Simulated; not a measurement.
Geometry relaxation, with input and output: Al

- system: Al (P6/mmm, 2 atoms in the cell)
- method: DFT PBE, scalar-relativistic, plane waves, PAW, no spin polarisation

The structure was made by a generator, so it may or may not be a known phase.

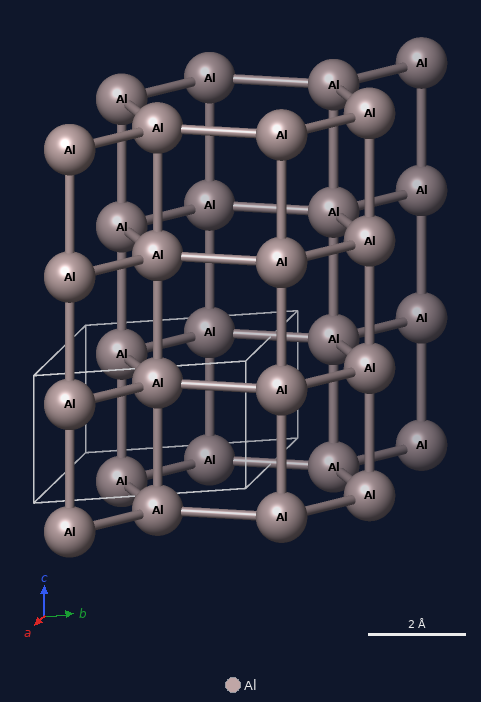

*The starting structure (ball-and-stick view of the cell of the calculation, repeated 2 × 2 × 3, seen slightly off an axis). An atom can appear more than once, as a periodic image.*

Near neighbours in the periodic cell (some may lie outside the picture): Al has 5 Al at 2.64 to 2.71 Å.

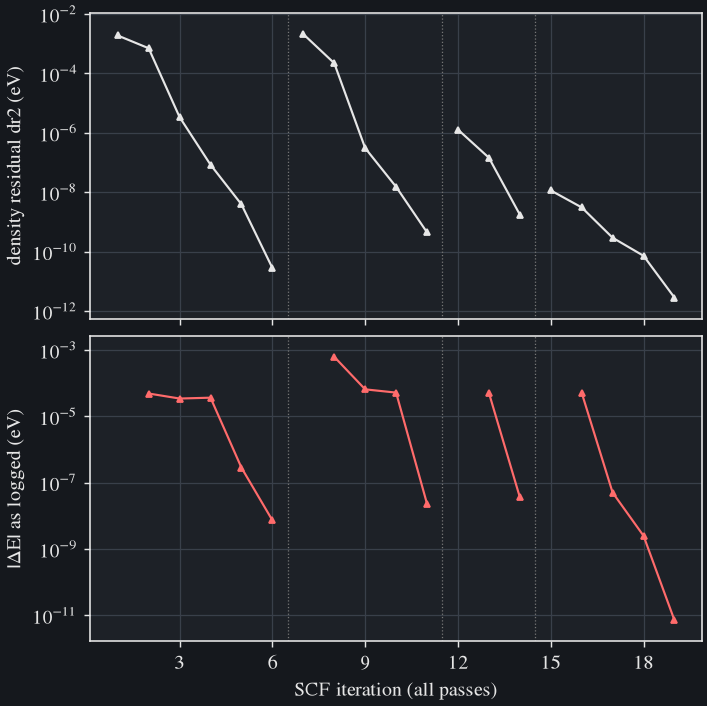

*Convergence of the self-consistent field: density residual dr2 and size of the energy change against the SCF iteration. The dotted lines part the SCF passes of the relaxation: geometry steps, rejected trials and re-solves on a re-selected basis.*

The passes take 6, 5, 3 and 5 iterations.

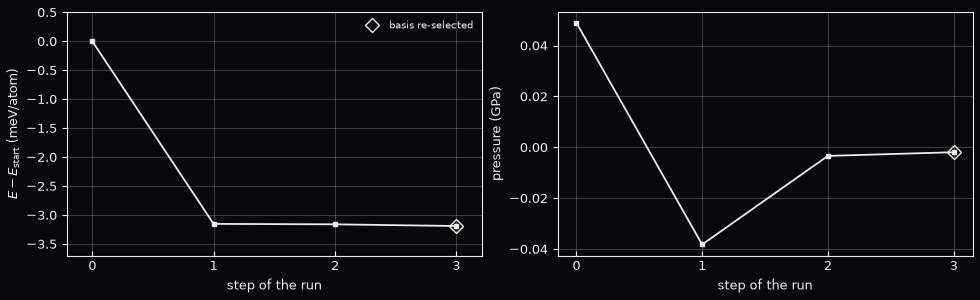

*Progress of the relaxation, step by step (the first geometry is step 0 here and step 1 in the log).*

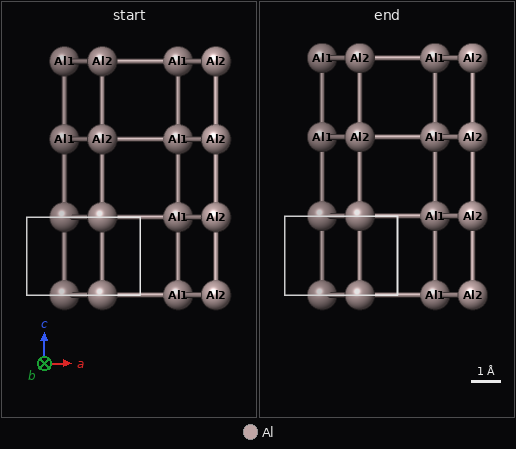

*Before (left) and after (right) the relaxation, at one scale (ball-and-stick view of the cell of the calculation, repeated 2 × 1 × 3, along the b axis).*

The energy falls by 3.2 meV per atom in 2 geometry steps. All forces vanish by symmetry, so only the cell relaxes. Pressure: 0.05 GPa at the start and 0.00 GPa at the end. The atoms keep their places relative to the cell (all moves are under 0.005 Å). The drawn cell changes at constant volume: a = b 4.576 → 4.545 Å (−0.7 %), c 2.715 → 2.753 Å (+1.4 %). Among the contacts that change: Al1–Al1 2.715 → 2.753 Å, Al1–Al2 2.642 → 2.624 Å. The space group stays P6/mmm (No. 191). A last SCF at the same geometry on a re-selected plane-wave basis shifts the energy by next to nothing (0.0 meV per atom). (Atoms are counted from 1 in the order of the input.)

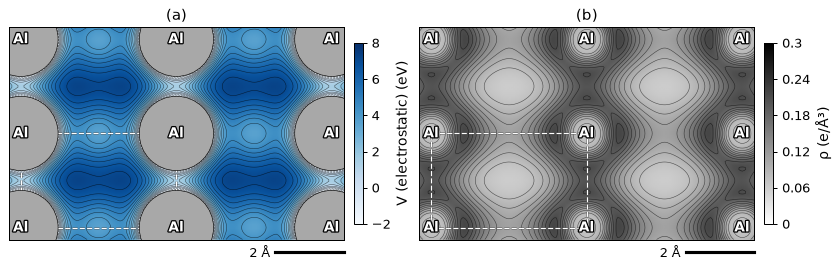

*(a) electrostatic potential energy of an electron; (b) valence electron density on the (100) plane of the conventional cell. Grey discs, where drawn, cover atomic cores.*

Al–Al (2.75 Å): ρ at the midpoint is about 0.2 e/Å³. Away from the nuclei the density in this plane falls to 0.06 e/Å³ at its lowest. Outside the cores the potential energy rises away from the atoms and is highest about 2.0 Å from the nearest atoms; outside the discs it spans about 9 eV, and its zero is arbitrary. The fields are those of the smooth PAW valence density.

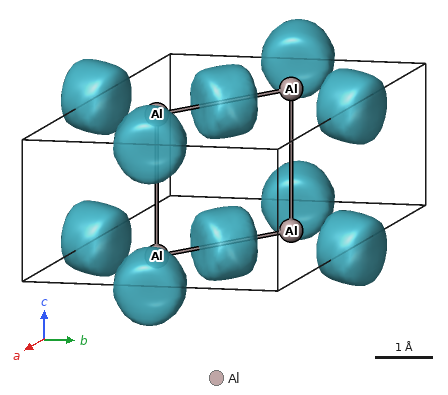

*Isosurface of the ELF at 0.8 (cyan), seen at an oblique angle. Core shells and regions of very low density are left out. Sticks mark near contacts. The outline is the cell set on symmetry axes.*

Profiles from the grid: Al–Al (2.62 Å): the ELF peaks at about 0.90 between the atoms, which marks a covalent bond. Al–Al (2.75 Å): the ELF peaks at about 0.70 between the atoms.

The input that produced these results follows, with the program's output.

The input
```yaml
crystal:
  lattice:
    - [4.5759363812, 0.0, 0.0]
    - [-2.2879681906, 3.9628771522, 0.0]
    - [0.0, 0.0, 2.714796898]
  atoms:
    - { symbol: Al, position: [0.3333333333, 0.6666666667, 0.0] }
    - { symbol: Al, position: [0.6666666667, 0.3333333333, 0.0] }
basis:
  ecutwfc: 420
kpoints:
  mp_grid: { grid: [12, 12, 20] }
hamiltonian:
  xc: pbe
scf:
  occupations: { method: gaussian, width: 0.1 }
output:
  forces: true
  stress: true
  eigenvalues: true
  write_density: true
  write_potential: true
  elf: true
  volumetric_format: npy
relax:
  adjacent_minimum: "off"
  f_tol: 0.01
  max_steps: 80
  cell: { stress_tol: 0.05 }
```

Launch command:
```bash
dft run input.yaml --threads 1 --pin off --max-ram 2560MiB --backend cpu --events-out ev --progress --plain --runs-dir out
```

Output
```
Engine: dft, x86_64-unknown-linux-gnu
Pseudopotentials: kind: paw
Pseudopotential: Al, paw, valence charge 3, recommended cutoff 420 eV (normal), Al.paw
Functional definition: PBE
  parameter kappa = 0.804
  parameter beta = 0.06672455060314922
  exchange = pbe_x(kappa = kappa, mu = beta*pi^2/3)
  correlation = pbe_c(beta = beta)
Crystal: 2 atoms, lattice volume = 49.230 Å³
Basis set: ecut = 420 eV, 951 PW (Γ), exchange–correlation on 64×64×40 points (8 copies of the dense FFT grid, shifted against one another)
Bands: 7, of which v1, the nominal top of the filled ones, is band 3 counted from 1 (2 counted from 0)
Symmetry: 24 space group operations
Space group: P6/mmm (ITA 191), of the structure as read, at distance tolerance 3.7e-5 Å
k-points: 209 of 2880
Non-local potential: Al, projectors of the file, l = 0: 2, l = 1: 2, l = 2: 1
PAW form: soft (Blöchl's): semilocal exchange-correlation on the pseudo side does not see the compensation charge
PAW one-centre angular grid: Al, 110 points (default); XC on 64 Gauss nodes
Initial density: superposition of atomic densities (neutral atoms: chi_scale 0, normalization atom), corrected by the library's trained network
Initial wavefunctions: pseudopotential atomic-orbital guess
Functional: x = pbe(κ = 0.804, μ = 0.2195149727645171), c = pbe(β = 0.06672455060314922)
SCF iter   1: F=—  HF=-1074.005095 eV  |F-HF|=—  |Δ(HF+E_count)|=         —  Δρ=1.74e-3  dr2=1.87e-3  ethr=1.77e-3  ⟨swp⟩=5.3  Hψ=13013  notcnv=0
preconditioner: auto → none  [metal: Δε(μ)=0.009 eV  Ē_g=7.333 eV  σ=0.100 eV  W_gap=0.05  n_scr=6 (ndim 8)  ℏωp=13.0 eV  f_vac=0.000  D(μ)=0.86/eV (n_scr^D=6)  sad-step TF]
SCF iter   2: F=—  HF=-1074.005144 eV  |F-HF|=—  |Δ(HF+E_count)|=   4.86e-5  Δρ=1.05e-3  dr2=6.96e-4  ethr=3.12e-5  ⟨swp⟩=1.3  Hψ=3222  notcnv=0
SCF iter   3: F=—  HF=-1074.005178 eV  |F-HF|=—  |Δ(HF+E_count)|=   3.43e-5  Δρ=6.57e-5  dr2=3.35e-6  ethr=1.16e-5  ⟨swp⟩=2.2  Hψ=2013  notcnv=0
SCF iter   4: F=—  HF=-1074.005214 eV  |F-HF|=—  |Δ(HF+E_count)|=   3.64e-5  Δρ=1.27e-5  dr2=8.37e-8  ethr=5.58e-8  ⟨swp⟩=2.3  Hψ=2085  notcnv=0
iter 5 did not close the SCF: its close was put off for the readings that it lacked (scf_convergence_deferred on its scf_iter line)
SCF iter   5: F=-1074.005215 eV  HF=-1074.005215 eV  |F-HF|=5.69e-9  |Δ(HF+E_count)|=   2.82e-7  Δρ=2.38e-6  dr2=3.87e-9  ethr=1.40e-9  ⟨swp⟩=2.1  Hψ=2057  notcnv=0
SCF iter   6: F=-1074.005215 eV  HF=-1074.005215 eV  |F-HF|=5.66e-11  |Δ(HF+E_count)|=   7.30e-9  Δρ=2.36e-7  dr2=2.80e-11  ethr=6.45e-11  ⟨swp⟩=5.3  Hψ=6815  notcnv=0
SCF 1 converged in 6 iterations: F = -1074.005215 eV  dr2 = 2.80e-11
  greatest PAW one-centre occupation: 0.482 electrons in one spin orbital (limit 2), on the Al atom at site 1 (counted from 0), in its partial waves of l = 0
relax step   1: F+E_penalty+E_count = -1074.00521476 eV  Δ(F+E_penalty+E_count) = +0.000e0 eV  max|allowed force component| = 2.313e-17 eV/Å  Δτ_max = 0.0000 Å  P = +0.049 GPa  Ω = 49.230 Å³  (6 SCF iters, dr2 threshold 1.00e-7 eV, accepted)
Crystal: 2 atoms, lattice volume = 49.292 Å³
Initial density: handed on by an earlier stage of this run
Initial wavefunctions: those handed on with the density
iter 1 solved again at ethr=3.21e-5 eV; its pass at ethr=3.10e-3 eV (dr2=1.92e-3 eV) is discarded
SCF iter   1: F=—  HF=-1074.012156 eV  |F-HF|=—  |Δ(HF+E_count)|=         —  Δρ=1.67e-3  dr2=2.08e-3  ethr=3.21e-5  ⟨swp⟩=1.2  Hψ=13681  notcnv=0
preconditioner: auto → none  [metal: Δε(μ)=0.004 eV  Ē_g=7.322 eV  σ=0.100 eV  W_gap=0.02  n_scr=6 (ndim 8)  ℏωp=13.0 eV  f_vac=0.000  D(μ)=0.73/eV (n_scr^D=6)]
SCF iter   2: F=—  HF=-1074.011534 eV  |F-HF|=—  |Δ(HF+E_count)|=   6.22e-4  Δρ=5.62e-4  dr2=2.19e-4  ethr=3.21e-5  ⟨swp⟩=1.0  Hψ=1463  notcnv=0
SCF iter   3: F=—  HF=-1074.011469 eV  |F-HF|=—  |Δ(HF+E_count)|=   6.49e-5  Δρ=2.16e-5  dr2=3.04e-7  ethr=3.65e-6  ⟨swp⟩=1.8  Hψ=1883  notcnv=0
SCF iter   4: F=—  HF=-1074.011521 eV  |F-HF|=—  |Δ(HF+E_count)|=   5.18e-5  Δρ=5.61e-6  dr2=1.51e-8  ethr=3.33e-9  ⟨swp⟩=9.2  Hψ=10380  notcnv=0
SCF iter   5: F=-1074.011521 eV  HF=-1074.011521 eV  |F-HF|=6.75e-11  |Δ(HF+E_count)|=   2.29e-8  Δρ=8.34e-7  dr2=4.42e-10  ethr=2.51e-10  ⟨swp⟩=5.0  Hψ=6576  notcnv=0
SCF 2 converged in 5 iterations: F = -1074.011521 eV  dr2 = 4.42e-10
relax step   2: F+E_penalty+E_count = -1074.01152101 eV  Δ(F+E_penalty+E_count) = -6.306e-3 eV  max|allowed force component| = 9.714e-17 eV/Å  Δτ_max = 0.0000 Å  P = -0.038 GPa  Ω = 49.292 Å³  energy of the carried Pulay correction = -3.141e-5 eV  (5 SCF iters, dr2 threshold 2.00e-7 eV, accepted)
Crystal: 2 atoms, lattice volume = 49.254 Å³
iter 1 solved again at ethr=1.90e-8 eV; its pass at ethr=3.10e-3 eV (dr2=1.14e-6 eV) is discarded
SCF iter   1: F=—  HF=-1074.011486 eV  |F-HF|=—  |Δ(HF+E_count)|=         —  Δρ=4.52e-5  dr2=1.27e-6  ethr=1.90e-8  ⟨swp⟩=2.5  Hψ=13235  notcnv=0
preconditioner: auto → none  [metal: Δε(μ)=0.018 eV  Ē_g=7.327 eV  σ=0.100 eV  W_gap=0.10  n_scr=6 (ndim 8)  ℏωp=13.0 eV  f_vac=0.000  D(μ)=0.72/eV (n_scr^D=6)]
SCF iter   2: F=—  HF=-1074.011537 eV  |F-HF|=—  |Δ(HF+E_count)|=   5.11e-5  Δρ=1.57e-5  dr2=1.44e-7  ethr=1.90e-8  ⟨swp⟩=1.9  Hψ=1873  notcnv=0
SCF iter   3: F=-1074.011537 eV  HF=-1074.011537 eV  |F-HF|=4.24e-10  |Δ(HF+E_count)|=   3.65e-8  Δρ=1.74e-6  dr2=1.76e-9  ethr=1.49e-10  ⟨swp⟩=5.9  Hψ=6804  notcnv=0
SCF 3 converged in 3 iterations: F = -1074.011537 eV  dr2 = 1.76e-9
relax step   3: F+E_penalty+E_count = -1074.01153700 eV  Δ(F+E_penalty+E_count) = -1.599e-5 eV  max|allowed force component| = 6.014e-17 eV/Å  Δτ_max = 0.0000 Å  P = -0.003 GPa  Ω = 49.254 Å³  energy of the carried Pulay correction = -2.307e-5 eV  (3 SCF iters, dr2 threshold 8.91e-9 eV, accepted)
Initial wavefunctions: pseudopotential atomic-orbital guess (no wavefunctions were taken with the density)
iter 1 solved again at ethr=3.58e-8 eV; its pass at ethr=3.10e-3 eV (dr2=2.15e-6 eV) is discarded
SCF iter   1: F=—  HF=-1074.011544 eV  |F-HF|=—  |Δ(HF+E_count)|=         —  Δρ=1.45e-5  dr2=1.14e-8  ethr=3.58e-8  ⟨swp⟩=3.1  Hψ=17417  notcnv=0
SCF iter   2: F=—  HF=-1074.011595 eV  |F-HF|=—  |Δ(HF+E_count)|=   5.14e-5  Δρ=7.19e-6  dr2=3.06e-9  ethr=1.90e-10  ⟨swp⟩=2.0  Hψ=2120  notcnv=0
SCF iter   3: F=—  HF=-1074.011595 eV  |F-HF|=—  |Δ(HF+E_count)|=   5.01e-8  Δρ=1.63e-6  dr2=2.92e-10  ethr=5.09e-11  ⟨swp⟩=2.0  Hψ=2089  notcnv=0
SCF iter   4: F=—  HF=-1074.011595 eV  |F-HF|=—  |Δ(HF+E_count)|=   2.49e-9  Δρ=3.41e-7  dr2=7.19e-11  ethr=4.87e-12  ⟨swp⟩=2.0  Hψ=2079  notcnv=0
SCF iter   5: F=-1074.011595 eV  HF=-1074.011595 eV  |F-HF|=2.27e-13  |Δ(HF+E_count)|=  7.05e-12  Δρ=7.88e-8  dr2=2.82e-12  ethr=1.00e-12  ⟨swp⟩=5.2  Hψ=4702  notcnv=0
SCF 4 converged in 5 iterations: F = -1074.011595 eV  dr2 = 2.82e-12
relax step   4: F+E_penalty+E_count = -1074.01159518 eV  Δ(F+E_penalty+E_count) = -5.818e-5 eV  max|allowed force component| = 6.014e-17 eV/Å  Δτ_max = 0.0000 Å  P = -0.002 GPa  Ω = 49.254 Å³  stress off target by 4.44e-3 GPa  SCF on the basis re-selected at this cell (its energy is not comparable with the rows above)  (5 SCF iters)
basis re-selected at this cell: Δ(F+E_penalty+E_count) = -5.818e-5 eV, ΔP = +0.001 GPa vs the last step (what re-selecting the basis moved, of the pressure what is left beyond the Pulay correction that the steps carried, after the strain that the cell walked since its last selection, with what the two solves' SCF thresholds leave and, on support functions, any second-order correction that the steps lacked; it is no measure of the basis error at this ecutwfc). This SCF's stress stands 4.44e-3 GPa from its target on what of the cell is left free (relax.cell.stress_tol is 5.00e-2 GPa) and its largest allowed force component is 6.01e-17 eV/Å (relax.f_tol is 1.00e-2 eV/Å): within both
SCF converged after 5 iterations
Free energy (F): -1074.011595 eV
Harris-Foulkes:  -1074.011595 eV  (|F-HF|=2.27e-13)
Internal energy: -1074.007973 eV  (E = F + TS)
E sigma→0 (E₀):  -1074.009784 eV
Entropy (-TS):   -0.003622 eV (-1.811 meV/atom)
Fermi energy:    3.929353 eV
--- Per-component energies (eV) ---
  E_band       = 1.795102
  E_kinetic    = 41.005311
  E_local      = -11.329479  (includes V_loc(G=0)·N_el)
  E_nonlocal   = 21.964203
  E_hartree    = 5.946197
  E_xc         = -76.762132
  E_vxc        = -54.246437  (∫ρ·V_xc dr)
  E_paw        = -934.836139  (= ΣΔE_a)
  E_vpaw       = -7.490885  (= ΣTr[D̂ρ^β])
  E_aug_tail   = -0.000004  (compensation charges beyond the density's cutoff)
  E_ewald      = -119.995928
  E_smearing   = -0.003622  (= −TS)
  E_closure    = 0.000000  (closes the sum)
  Σ components = -1074.011595   (vs F -1074.011595, Δ=0.00e0)
--- Forces (eV/Å), atoms counted from 1 ---
  atom   1  Al     0.00000000    -0.00000000     0.00000000
  atom   2  Al     0.00000000     0.00000000     0.00000000
  max |Σ_I F_I| component: 2.78e-17 eV/Å
--- Stress (GPa, compression-positive) ---
       -0.004438       0.000000       0.000000
        0.000000      -0.004438       0.000000
        0.000000       0.000000       0.003061
  P = ⅓ Tr σ = -0.0019 GPa (-0.019 kbar)
--- Band table (eV; the first three rows and the last of 209) ---
  k-point 0: bands = ["-4.8649", "3.0602", "3.0602", "3.3672", "6.1345", "6.1345", "9.3919"]
  k-point 1: bands = ["-4.8166", "3.1030", "3.1030", "3.4133", "6.1794", "6.1794", "9.3645"]
  k-point 2: bands = ["-4.6718", "3.2313", "3.2313", "3.5512", "6.3138", "6.3138", "9.1043"]
  k-point 208: bands = ["1.8351", "1.8351", "2.4765", "2.4765", "4.1432", "6.6261", "11.5822"]
--- Relaxed structure (3 steps of the walk, 3 accepted, 1 SCFs on fresh bases) ---
  F+E_penalty+E_count = -1074.01159518 eV   max|allowed force component| = 6.014e-17 eV/Å   (the final SCF, on the basis selected at the relaxed cell)
  cell:  # Å, volume = 49.2538 Å³
    - [4.545129195332082, 0.0, 0.0]
    - [-2.272564597666041, 3.9361973466399074, 0.0]
    - [0.0, 0.0, 2.7530670724198543]
  atoms:
    - { symbol: Al, position: [0.3333333333333333, 0.6666666666666666, 0.0] }
    - { symbol: Al, position: [0.6666666666666666, 0.3333333333333333, 0.0] }
```

Trajectory as extended XYZ (Å, eV, eV/Å), 4 frames, from step=1 to step=4
```
2
Lattice="4.5759 0.0000 0.0000 -2.2880 3.9629 0.0000 0.0000 0.0000 2.7148" Properties=species:S:1:pos:R:3:forces:R:3 step=1 energy=-1074.00521 pressure_GPa=0.05
Al    0.0000    2.6419    0.0000    0.0000   0.0000   0.0000
Al    2.2880    1.3210    0.0000    0.0000   0.0000   0.0000
2
Lattice="4.5470 0.0000 0.0000 -2.2735 3.9378 0.0000 0.0000 0.0000 2.7529" Properties=species:S:1:pos:R:3:forces:R:3 step=2 energy=-1074.01152 pressure_GPa=-0.04
Al    0.0000    2.6252    0.0000    0.0000   0.0000   0.0000
Al    2.2735    1.3126    0.0000    0.0000   0.0000   0.0000
2
Lattice="4.5451 0.0000 0.0000 -2.2726 3.9362 0.0000 0.0000 0.0000 2.7531" Properties=species:S:1:pos:R:3:forces:R:3 step=3 energy=-1074.01154 pressure_GPa=-0.00
Al    0.0000    2.6241    0.0000    0.0000   0.0000   0.0000
Al    2.2726    1.3121    0.0000    0.0000   0.0000   0.0000
2
Lattice="4.5451 0.0000 0.0000 -2.2726 3.9362 0.0000 0.0000 0.0000 2.7531" Properties=species:S:1:pos:R:3:forces:R:3 step=4 energy=-1074.01159 pressure_GPa=-0.00
Al    0.0000    2.6241    0.0000    0.0000   0.0000   0.0000
Al    2.2726    1.3121    0.0000    0.0000   0.0000   0.0000
```

Summary

```csv
quantity,value
outcome,converged
space group (tolerance 0.01 Å),P6/mmm (191)
electrons treated,6
free energy,−1074.0116 eV
Fermi energy,3.929 eV
gap on the k-point mesh,none (metallic)
pressure,0.00 GPa
final volume,49.25 Å³
largest force (length of the vector) at the end,under 0.001 eV/Å
final cell,"a = 4.545 Å, b = 4.545 Å, c = 2.753 Å, α = 90.00°, β = 90.00°, γ = 120.00°"
hardware,"1 thread of Intel Xeon (Granite Rapids), 64 GiB of memory available, shared host"
wall time,9.9 s
peak memory,0.42 GiB
```
